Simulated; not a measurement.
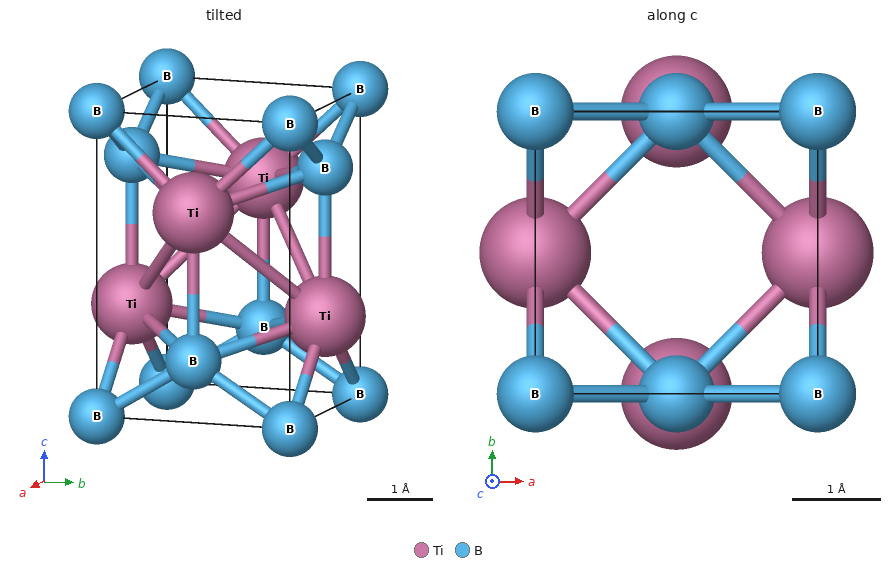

An orthographic ball-and-stick view of the structure, slightly off an axis and along the c axis. The conventional unit cell is outlined; an atom on or near a face, edge or corner is repeated at each equivalent position. Cell: a = 3.21 Å, b = 3.21 Å, c = 4.85 Å, α = 90.00°, β = 90.00°, γ = 90.00°.

Source of the structure: a structure type filled with these elements by a generator (whether the compound takes this form wasn't checked). Earlier steps of the study, as a rule a relaxation of our own, may have changed the cell and positions, so they can lie some per cent off the listed ones. It went into a calculation with the program.

Question: Notes on the structure:

Answer: The structure is one of Ti2B3. Space group P-4m2 (No. 115), lattice primitive tetragonal. One cell contains 2 Ti, 3 B, 5 atoms in all. Within bonding distance, the neighbour counts come to Ti 12 and B 8. Some metal-metal contacts may not be counted.

Results below were computed with DFT PBE, scalar-relativistic, plane waves, PAW; the settings were an energy cutoff of 420 eV, a 12×12×8 mesh of k-points, Gaussian smearing of 0.1 eV, no spin polarisation.

Question: What is the band gap, if any?

Answer: No gap: in this calculation bands cross the Fermi level.

Question: How are the electrons shared out in a Bader analysis?

Answer: Ti +1.34 e; B -0.97 to -0.73 e.

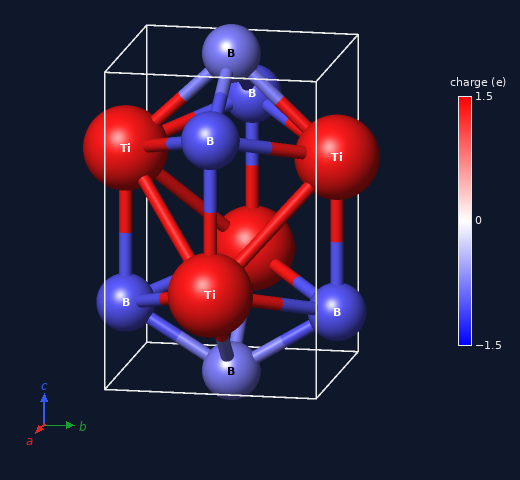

The atoms coloured by those charges. The run's cell of 5 atoms is drawn, so axes and origin can differ from the first picture.

Question: Is the structure in equilibrium?

Answer: Yes. All forces vanish to within 0.01 eV/Å. The pressure is 0.0 GPa, close to zero.

Cost: the PBE single point behind this (5 atoms in its input) took 3.3 min of wall time on one thread of Intel Xeon at 2.5 GHz (Skylake/Cascade Lake), with a peak memory of 0.49 GiB. Launch command: `dft run input.yaml --threads 1 --pin off --max-ram 2560MiB --backend cpu --events-out ev --progress --plain --runs-dir out`. The host was shared with other jobs. The program was a development build.
